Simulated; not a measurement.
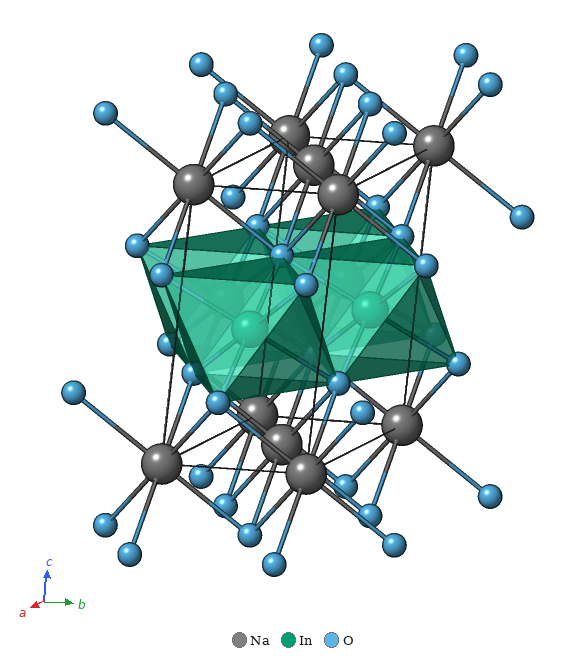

A polyhedral rendering, viewed slightly off an axis. Thin lines show the conventional unit cell, with boundary atoms drawn in all their periodic places. A few atoms beyond the faces are included.

NaInO$_{2}$, space group C2/m (No. 12), a = 5.613 Å, b = 3.127 Å, c = 5.751 Å, α = 90.00°, β = 108.99°, γ = 90.00°. The structure comes from a structure type filled with these elements by a generator (whether the compound takes this form wasn't checked). The cell was then strained or its atoms displaced on purpose. A calculation with the program used it as input.

This one geometry was computed with an electronic-structure code (DFT, plane waves, PAW) at three levels of theory: PBE, r2SCAN and HSE06. It was relaxed with r2SCAN and then strained.

Q: Which level gives the highest pressure at this volume, and what does that say about its equilibrium volume?

A: Highest: PBE (10.3 GPa), which points to the largest equilibrium volume. Lowest, with the smallest volume: HSE06 (4.2 GPa). Levels within 0.5 GPa of each other can't be told apart.

Q: How does the band gap change with the level of theory?

A: PBE: a gap of 2.21 eV, indirect; r2SCAN: a gap of 2.77 eV, indirect; HSE06: a gap of 3.70 eV, indirect.

Q: Collect the results in a table.

A:
| level | cutoff (eV) | k-mesh of the run's cell | gap (eV) | pressure (GPa) |
| --- | --- | --- | --- | --- |
| PBE | 420 | 10×10×10 | 2.21 | 10.3 |
| r2SCAN | 500 | 10×10×10 | 2.77 | 4.8 |
| HSE06 | 420 | 6×6×6 | 3.70 | 4.2 |

Gaps are taken on the k-mesh, the band path or extra points of each run.

Wall times with 4 atoms in the input: PBE single point, 2.3 s; r2SCAN single point, 6 s; HSE06 single point, 46 s. They ran on 4 threads (processor not recorded). Launch command: `dft run input.yaml --threads 4 --pin off --max-ram 3686MiB --backend cpu --events-out ev --progress --plain --runs-dir out`. Each time covers all that its run computed. The program was a development build.
